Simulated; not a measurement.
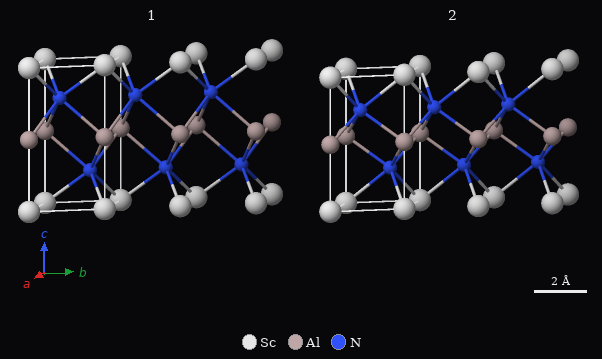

Two geometries of solid ScAlN$_{2}$ (a generated structure, set up in P-3m1) (coarse preliminary run), drawn at one scale. One is the start of a relaxation, the other its converged end. The picture is a ball-and-stick view of the cell of the calculation, repeated 1 × 3 × 1 with one cell outlined, seen slightly off an axis.

Level of theory: DFT PBE, scalar-relativistic, plane waves, PAW. Settings: plane-wave cutoff 420 eV; k-point mesh 6 × 6 × 4; occupations gaussian; smearing width 0.1 eV; no spin polarisation; cell and atoms relaxed; force threshold 0.04 eV/Å; at most 70 steps.

Which geometry has the lower energy?

Answer. Structure 2 is the relaxed one. The energy falls by 253 meV per atom in 5 accepted moves (7 points after the start). The largest force component goes from 2.8 to 0.009 eV/Å. Pressure: −13.22 GPa at the start and −0.03 GPa at the end. The SCF was repeated twice at an unchanged geometry on a basis and grid sized afresh for the cell, which shifted the energy by 1.8 meV per atom at most. The largest moves relative to the cell, 0.19 Å, are those of N atoms. Sc and Al stay in place. The drawn cell changes as follows: a = b 3.079 → 3.011 Å (−2.2 %), c 5.590 → 5.211 Å (−6.8 %); the volume changes by −10.9 %. Near-neighbour distances that change, for instance: Al–N 2.314 → 2.110 Å, Al–Sc 2.795 → 2.605 Å, Sc–Sc 3.079 → 3.011 Å, N–Sc 2.210 → 2.238 Å. Among the angles between lasting bonds that change: N–Al–N 96.6° → 88.9°, Al–N–Al 83.4° → 91.1°, N–Al–N 83.4° → 91.1°. The space group stays P-3m1 (No. 164).

Timing: the PBE cell relaxation behind this (4 atoms in its input) took 10 s (wall time) on one thread of Arm Neoverse V2, with a peak memory of 0.32 GiB. Launch command: `dft run input.yaml --threads 1 --pin off --max-ram 2560MiB --backend cpu --events-out ev --progress --plain --runs-dir out`. The host was shared, so the time is rough. The program was a development build.
